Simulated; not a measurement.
Input of the run:

```
crystal:
  lattice:
    - [4.6015981123, 0.0, 0.0]
    - [0.0, 4.6015981123, 0.0]
    - [0.0, 0.0, 5.009098455]
  atoms:
    - { symbol: Mg, position: [0.0, 0.0, 0.0] }
    - { symbol: Mg, position: [0.5, 0.5, 0.0] }
    - { symbol: Se, position: [0.5, 0.0, 0.7472467898] }
    - { symbol: Se, position: [0.0, 0.5, 0.2527532102] }
basis:
  ecutwfc: 420
kpoints:
  mp_grid: { grid: [6, 6, 6] }
  band_path:
    path:
      - [[0.0, 0.0, 0.0], [0.0, 0.5, 0.0], [0.5, 0.5, 0.0], [0.0, 0.0, 0.0], [0.0, 0.0, 0.5], [0.0, 0.5, 0.5], [0.5, 0.5, 0.5], [0.0, 0.0, 0.5]]
      - [[0.0, 0.5, 0.0], [0.0, 0.5, 0.5]]
      - [[0.5, 0.5, 0.0], [0.5, 0.5, 0.5]]
    npoints: 14
hamiltonian:
  xc: pbe
scf:
  occupations: { method: gaussian, width: 0.02 }
  n_extra_bands: 10
output:
  forces: true
  stress: true
  eigenvalues: true
  populations: true
  dos: { projected: true, de: 0.02, nscf_kmesh: { grid: [9, 9, 9] } }
  bader: true
  write_density: true
  write_potential: true
  elf: true
  volumetric_format: npy
```

Command:
```bash
dft run input.yaml --threads 1 --pin off --max-ram 2560MiB --backend cpu --events-out ev --progress --plain --runs-dir out
```

Predict the main features of the band structure and density of states. The path is Γ–X–M–Γ–Z–R–A–Z|X–R|M–A.

The bands leave a gap. The gap along this path is 2.24 eV and direct: both edges lie at Γ. The top valence level at Γ is a single band, not degenerate (spin aside). The top valence band spans 1.8 eV and the lowest conduction band 3.6 eV. The direct gaps are 2.24 eV at Γ, 4.82 eV at Z and 4.34 eV at M.

The structure is an invented one, so it need not be a known or stable phase.

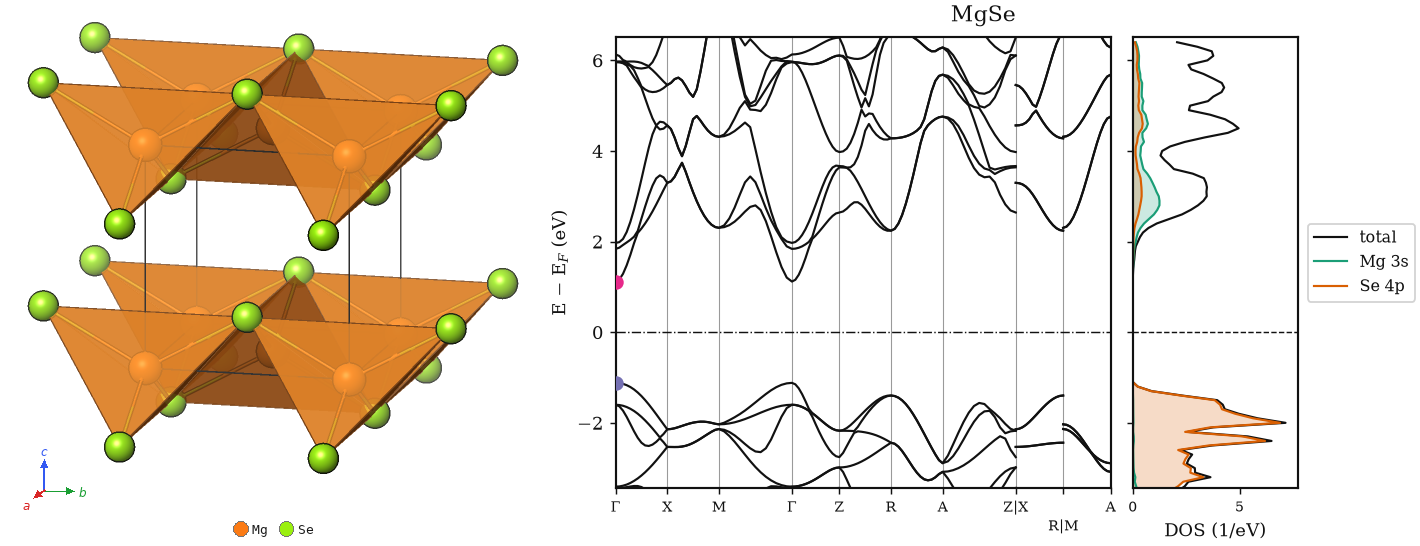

Band structure and density of states, beside the structure. Energies are counted from the Fermi level. The partial curves are projected on Löwdin-orthogonalised atomic shells; they sum to less than the total at higher energies, where shells without a projector contribute.

The PBE single point behind this (4 atoms in its input) took 63 s of wall time on one thread of Intel Xeon at 2.7 GHz, with a peak memory of 0.54 GiB. The host was shared with other jobs. The program was a development build.
